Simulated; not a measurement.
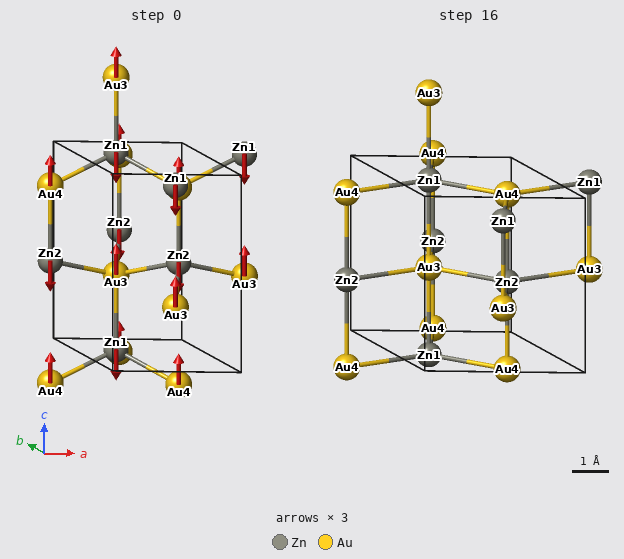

The structure of a crystal of ZnAu (built on the wurtzite_186 type) (coarse preliminary run) before (left) and after (right) a relaxation, at one scale. The red arrows give the displacements (the part carried along by the change of the cell is left out), magnified 3 times.

A ball-and-stick model of the cell of the calculation, seen slightly off an axis.

Case: wurtzite type (P6_3mc, No. 186).

The calculation used DFT PBE, scalar-relativistic, plane waves, PAW.

Input
```yaml
crystal:
  lattice:
    - [3.6170081337, 0.0, 0.0]
    - [-1.8085040668, 3.1324209295, 0.0]
    - [0.0, 0.0, 5.7925137928]
  atoms:
    - { symbol: Zn, position: [0.3333333333, 0.6666666667, 0.0] }
    - { symbol: Zn, position: [0.6666666667, 0.3333333333, 0.5] }
    - { symbol: Au, position: [0.3333333333, 0.6666666667, 0.3821] }
    - { symbol: Au, position: [0.6666666667, 0.3333333333, 0.8821] }
basis:
  ecutwfc: 420
kpoints:
  mp_grid: { grid: [6, 6, 4] }
hamiltonian:
  xc: pbe
scf:
  occupations: { method: gaussian, width: 0.1 }
  lower_state_search: "off"
output:
  forces: true
  stress: true
  eigenvalues: true
relax:
  adjacent_minimum: "off"
  f_tol: 0.04
  max_steps: 70
  cell: { stress_tol: 0.4 }
```

Launched with:
```bash
dft run input.yaml --threads 1 --pin off --max-ram 2560MiB --backend cpu --events-out ev --progress --plain --runs-dir out
```

> Summarise the run.

The largest moves relative to the cell, 0.30 Å, are those of Zn1, Zn2, Au3 and Au4. Au4 goes along +c. By element the largest moves are Au 0.30 Å, Zn 0.30 Å. Cell: a = b 3.617 → 4.519 Å (+24.9 %), c 5.793 → 5.130 Å (−11.4 %). Volume +38.3 %. Near-neighbour distances that change, for instance: Zn1–Au3 3.579 → 2.565 Å, Zn1–Au4 2.197 → 2.609 Å, Zn1–Au3 (another image) 2.213 → 2.565 Å. New near contacts form: Zn1–Au3 (3.58 → 2.57 Å), Zn2–Au4 (3.58 → 2.57 Å). Bond angles that change, for instance: Au3–Zn1–Au4 108.1° → 90.0°, Zn1–Au3–Zn2 108.1° → 90.0°, Au4–Zn1–Au4 110.8° → 120.0°. The space group (tolerance 0.01 Å) goes from P6_3mc (No. 186) to P6_3/mmc (No. 194). The energy falls by 1298 meV per atom in 14 accepted moves (16 points after the start). The largest force component goes from 0.0072 to 0.00053 eV/Å. The pressure goes from 64.28 to −0.13 GPa. The SCF was repeated twice at an unchanged geometry on a basis and grid sized afresh for the cell, which shifted the energy by 61.1 meV per atom at most.

Cost: the PBE cell relaxation behind this (4 atoms in its input) took 93 s on one thread of Arm Neoverse V2, with a peak memory of 0.33 GiB. The host was shared, so the time is rough. The program was a development build.
